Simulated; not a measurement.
# What a change does: single-point calculation on LiBr

System: LiBr (2 atoms in the cell).
Method of run 1: DFT PBE, scalar-relativistic, plane waves, PAW, no spin polarisation.

The structure was made by a generator, so it may or may not be a known phase. Text and figures count atoms from 1; the logs count them from 0 in places.

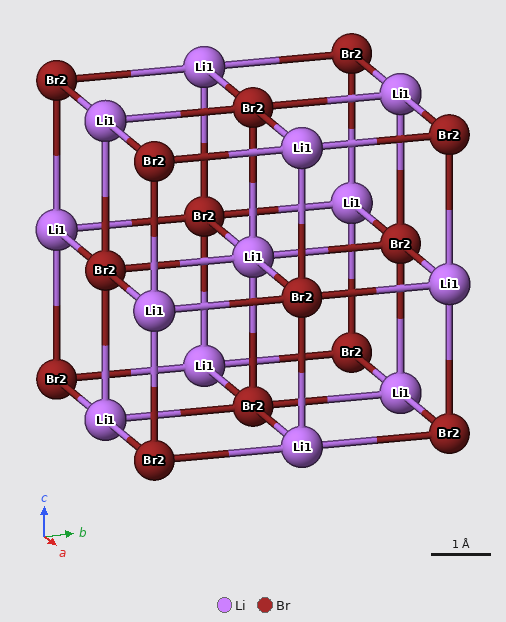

**Figure 1.** The input geometry (ball-and-stick view of the cell 4 times as large as that of the calculation, set on its symmetry axes, seen slightly off an axis; atoms are numbered from 1 in the order of the input). Near neighbours in the crystal (not all of them lie inside the picture): Li has 6 Br at 2.67 Å; Br has 6 Li at 2.67 Å.

Input, run 1:
```yaml
crystal:
  lattice:
    - [0.0, 2.670411402, 2.670411402]
    - [2.670411402, 0.0, 2.670411402]
    - [2.670411402, 2.670411402, 0.0]
  atoms:
    - { symbol: Li, position: [0.5, 0.5, 0.5] }
    - { symbol: Br, position: [0.0, 0.0, 0.0] }
basis:
  ecutwfc: 420
kpoints:
  mp_grid: { grid: [8, 8, 8] }
hamiltonian:
  xc: pbe
scf:
  occupations: { method: gaussian, width: 0.02 }
output:
  forces: true
  stress: true
  eigenvalues: true
```

Launched with:
```bash
dft run input.yaml --threads 1 --pin off --max-ram 2560MiB --backend cpu --events-out ev --progress --plain --runs-dir out
```

Hardware: 1 thread of Arm Neoverse V2, 24 GiB of memory available, shared host.

Output, shortened to warnings, some set-up lines, iterations and results (run 1):
```
Basis set: ecut = 420 eV, 725 PW (Γ), exchange–correlation on 54×54×54 points (8 copies of the dense FFT grid, shifted against one another)
Symmetry: 48 space group operations
k-points: 29 of 512
Initial density: superposition of atomic densities (neutral atoms: chi_scale 0, normalization atom), corrected by the library's trained network
[...]
SCF iter   1: F=—  HF=-2990.927516 eV  |F-HF|=—  |Δ(HF+E_count)|=         —  Δρ=3.60e-4  dr2=7.08e-5  ethr=1.77e-3  ⟨swp⟩=7.2  Hψ=1996  notcnv=0
SCF iter   2: F=—  HF=-2990.927373 eV  |F-HF|=—  |Δ(HF+E_count)|=   1.43e-4  Δρ=2.01e-4  dr2=2.19e-5  ethr=7.08e-7  ⟨swp⟩=3.3  Hψ=787  notcnv=0
SCF iter   3: F=—  HF=-2990.927378 eV  |F-HF|=—  |Δ(HF+E_count)|=   5.57e-6  Δρ=1.83e-4  dr2=1.62e-5  ethr=2.19e-7  ⟨swp⟩=2.0  Hψ=377  notcnv=0
SCF iter   4: F=—  HF=-2990.927373 eV  |F-HF|=—  |Δ(HF+E_count)|=   5.13e-6  Δρ=8.27e-5  dr2=2.92e-6  ethr=1.62e-7  ⟨swp⟩=2.0  Hψ=364  notcnv=0
SCF iter   5: F=—  HF=-2990.927372 eV  |F-HF|=—  |Δ(HF+E_count)|=   9.09e-7  Δρ=2.93e-5  dr2=3.46e-7  ethr=2.92e-8  ⟨swp⟩=2.0  Hψ=359  notcnv=0
SCF iter   6: F=-2990.927372 eV  HF=-2990.927372 eV  |F-HF|=1.01e-8  |Δ(HF+E_count)|=   1.15e-7  Δρ=6.37e-6  dr2=1.53e-8  ethr=1.00e-9  ⟨swp⟩=5.4  Hψ=988  notcnv=0
SCF 1 converged in 6 iterations: F = -2990.927372 eV  dr2 = 1.53e-8
SCF converged after 6 iterations
Free energy (F): -2990.927372 eV
Harris-Foulkes:  -2990.927372 eV  (|F-HF|=1.01e-8)
Internal energy: -2990.927372 eV  (E = F + TS)
E sigma→0 (E₀):  -2990.927372 eV
Fermi energy:    5.533544 eV
--- Per-component energies (eV) ---
  E_band       = -95.382713
  E_kinetic    = 156.793505
  E_local      = -295.363155  (includes V_loc(G=0)·N_el)
  E_nonlocal   = 37.327955
  E_hartree    = 74.601998
  E_xc         = -276.459225
  E_vxc        = -118.999428  (∫ρ·V_xc dr)
  E_paw        = -2267.646323  (= ΣΔE_a)
  E_vpaw       = -24.344275  (= ΣTr[D̂ρ^β])
  E_aug_tail   = 0.000017  (compensation charges beyond the density's cutoff)
  E_ewald      = -420.182144
  E_smearing   = -0.000000  (= −TS)
  E_closure    = 0.000000  (closes the sum)
  Σ components = -2990.927372   (vs F -2990.927372, Δ=0.00e0)
--- Forces (eV/Å), atoms counted from 1 ---
  atom   1  Li     0.00000000     0.00000000    -0.00000000
  atom   2  Br     0.00000000     0.00000000    -0.00000000
  max |Σ_I F_I| component: 7.30e-30 eV/Å
--- Stress (GPa, compression-positive) ---
        2.975233       0.000000      -0.000000
       -0.000000       2.975233      -0.000000
       -0.000000      -0.000000       2.975233
  P = ⅓ Tr σ = 2.9752 GPa (29.752 kbar)
```

The input of run 2 differs as follows (lines with − go, lines with + come):
```diff
-  mp_grid: { grid: [8, 8, 8] }
+  mp_grid: { grid: [8, 7, 9] }
+  max_iter: 80
```

How does run 2 compare with run 1?

The energy doesn't change within 0.01 meV per atom. The number of SCF iterations is the same. The irreducible k-points go from 29 to 253.

Output, shortened to warnings, some set-up lines, iterations and results (run 2):
```
Warning: crystal.symmetry: narrowed to the stabiliser of the k-point mesh — unitary ops 48 → 2; excluded 46 operations that carry a point of the 8×7×9 mesh (shift [0, 0, 0]) off the mesh (the run samples exactly the mesh kpoints.mp_grid names, as under crystal.symmetry.detect: false, and its converged state has the mesh's symmetry, not the crystal's; ε∞, the Born charges and the force constants …
Basis set: ecut = 420 eV, 725 PW (Γ), exchange–correlation on 54×54×54 points (8 copies of the dense FFT grid, shifted against one another)
Symmetry: 2 space group operations
k-points: 253 of 504
Initial density: superposition of atomic densities (neutral atoms: chi_scale 0, normalization atom), corrected by the library's trained network
[...]
SCF iter   1: F=—  HF=-2990.927509 eV  |F-HF|=—  |Δ(HF+E_count)|=         —  Δρ=3.60e-4  dr2=7.06e-5  ethr=1.77e-3  ⟨swp⟩=7.4  Hψ=17514  notcnv=0
SCF iter   2: F=—  HF=-2990.927370 eV  |F-HF|=—  |Δ(HF+E_count)|=   1.38e-4  Δρ=2.03e-4  dr2=2.22e-5  ethr=7.06e-7  ⟨swp⟩=3.5  Hψ=6901  notcnv=0
SCF iter   3: F=—  HF=-2990.927376 eV  |F-HF|=—  |Δ(HF+E_count)|=   5.81e-6  Δρ=1.88e-4  dr2=1.71e-5  ethr=2.22e-7  ⟨swp⟩=2.0  Hψ=3289  notcnv=0
SCF iter   4: F=—  HF=-2990.927371 eV  |F-HF|=—  |Δ(HF+E_count)|=   5.41e-6  Δρ=8.52e-5  dr2=3.09e-6  ethr=1.71e-7  ⟨swp⟩=2.0  Hψ=3191  notcnv=0
SCF iter   5: F=—  HF=-2990.927370 eV  |F-HF|=—  |Δ(HF+E_count)|=   9.70e-7  Δρ=2.96e-5  dr2=3.48e-7  ethr=3.09e-8  ⟨swp⟩=2.0  Hψ=3172  notcnv=0
SCF iter   6: F=-2990.927370 eV  HF=-2990.927370 eV  |F-HF|=1.03e-8  |Δ(HF+E_count)|=   1.15e-7  Δρ=6.46e-6  dr2=1.56e-8  ethr=1.00e-9  ⟨swp⟩=5.5  Hψ=8857  notcnv=0
SCF 1 converged in 6 iterations: F = -2990.927370 eV  dr2 = 1.56e-8
SCF converged after 6 iterations
Free energy (F): -2990.927370 eV
Harris-Foulkes:  -2990.927370 eV  (|F-HF|=1.03e-8)
Internal energy: -2990.927370 eV  (E = F + TS)
E sigma→0 (E₀):  -2990.927370 eV
Fermi energy:    5.533544 eV
--- Per-component energies (eV) ---
  E_band       = -95.382734
  E_kinetic    = 156.793518
  E_local      = -295.363177  (includes V_loc(G=0)·N_el)
  E_nonlocal   = 37.327958
  E_hartree    = 74.602009
  E_xc         = -276.459228
  E_vxc        = -118.999432  (∫ρ·V_xc dr)
  E_paw        = -2267.646321  (= ΣΔE_a)
  E_vpaw       = -24.344286  (= ΣTr[D̂ρ^β])
  E_aug_tail   = 0.000017  (compensation charges beyond the density's cutoff)
  E_ewald      = -420.182144
  E_smearing   = -0.000000  (= −TS)
  E_closure    = -0.000000  (closes the sum)
  Σ components = -2990.927370   (vs F -2990.927370, Δ=0.00e0)
--- Forces (eV/Å), atoms counted from 1 ---
  atom   1  Li     0.00000000     0.00000000     0.00000000
  atom   2  Br     0.00000000     0.00000000     0.00000000
  max |Σ_I F_I| component: 0.00e0 eV/Å
--- Stress (GPa, compression-positive) ---
        2.975473       0.000009       0.000797
        0.000009       2.974649       0.000133
        0.000797       0.000133       2.975580
  P = ⅓ Tr σ = 2.9752 GPa (29.752 kbar)
```

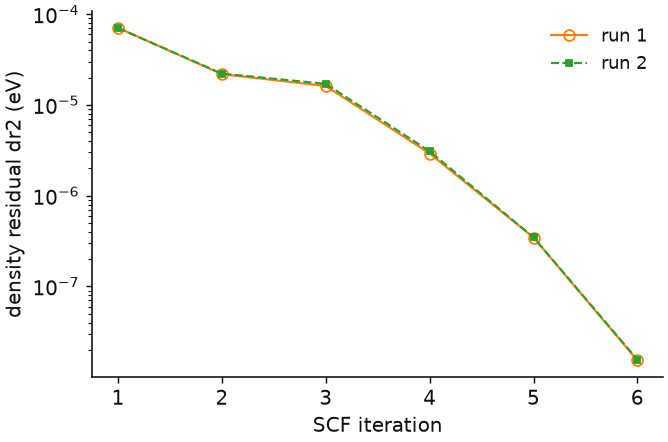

**Figure 2.** Convergence of the two runs: density residual dr2 against the SCF iteration. Run 1 takes 6 iterations in all, and run 2 takes 6.

The two runs side by side:

| quantity | run 1 | run 2 |
| --- | --- | --- |
| outcome | converged | converged |
| free energy per atom (eV) | −1495.4637 | −1495.4637 |
| gap on the mesh (eV) | 5.35 | 5.35 |
| pressure (GPa) | 2.98 | 2.98 |
| largest force (eV/Å) | 0.000 | 0.000 |
| SCF iterations | 6 | 6 |
| irreducible k-points | 29 | 253 |
| plane waves at Γ | 725 | 725 |
| wall time (shared host) | 0.72 s | 4 s |

For run 2: This input holds a deliberate fault: a mesh that breaks the symmetry (`kpoints.mp_grid.grid`). It hardly changed the energy here: the run converged to that of the sound run within 1 meV per atom. Warnings: the k-point mesh lowers the symmetry that the run can use.
